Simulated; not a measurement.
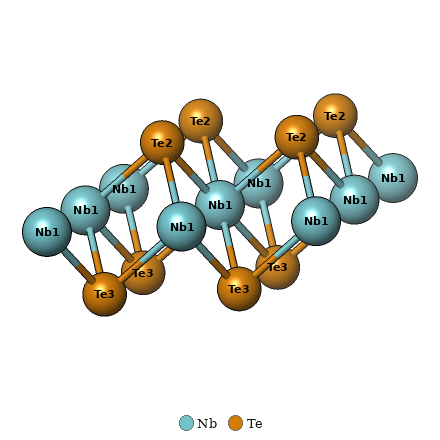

The system is a two-dimensional sheet of NbTe₂ of the 1T type (3 atoms in the cell); the picture shows the reference structure. The lattice constant and the thickness of a sheet are varied, nothing relaxed. The first coordinate is: lattice constant a of the sheet (both vectors scaled alike); the second: thickness: height of Te2 above Te3, all heights scaled alike. The scan uses a 7 × 7 grid. Points are written as (first, second). Energies are in meV/atom, from the lowest grid point. Level of theory: DFT PBE+D3(BJ), scalar-relativistic, plane waves, PAW. Settings: cutoff 420 eV, k-mesh 15×15×1, gaussian smearing 0.1 eV, no spin polarisation.

Its coordinates:

```
CELL_PARAMETERS angstrom
3.59400 0.00000 0.00000
-1.79700 3.11250 0.00000
0.00000 0.00000 32.00000
ATOMIC_POSITIONS crystal
Nb 0.00000 0.00000 0.50000
Te 0.33333 0.66667 0.55864
Te 0.66667 0.33333 0.44136
```

Range: lattice constant a of the sheet (both vectors scaled alike) from 3.307 to 3.882 Å; thickness: height of Te2 above Te3, all heights scaled alike from 3.363 to 4.143 Å.

> Predict the map.

The lowest grid point is at (3.594 Å, 3.753 Å). No other kind of well shows on this grid. The highest grid point, (3.307 Å, 3.363 Å), lies 679 meV/atom above the lowest. Round the minimum the valley is strongly tilted: raising the first coordinate shifts the best value of the second coordinate downwards (coupling k₁₂/√(k₁₁k₂₂) about 0.6).

```csv
"second ↓, first →",3.307,3.403,3.498,3.594,3.690,3.786,3.882
4.143,123,86,88,120,183,270,377
4.013,126,62,40,57,107,184,282
3.883,157,61,16,15,51,116,204
3.753,219,91,21,0,18,68,144
3.623,321,159,62,16,13,45,106
3.493,472,272,142,67,39,50,93
3.363,679,434,266,157,100,85,108
```

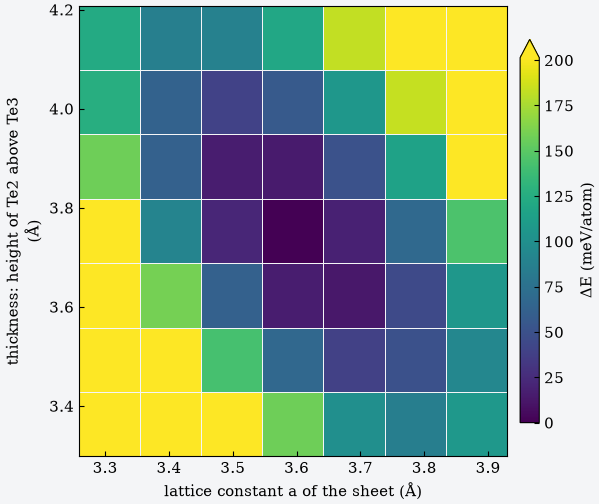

In the figure: one coloured cell a grid point, one colour for all values above the top of the scale.

Each point was launched as `dft run input.yaml --threads 1 --pin off --max-ram 3072MiB --backend cpu --events-out ev --progress --plain --runs-dir out`. The whole map (49 points run) took 13 min on 1 thread of Arm Neoverse V1 (shared host).
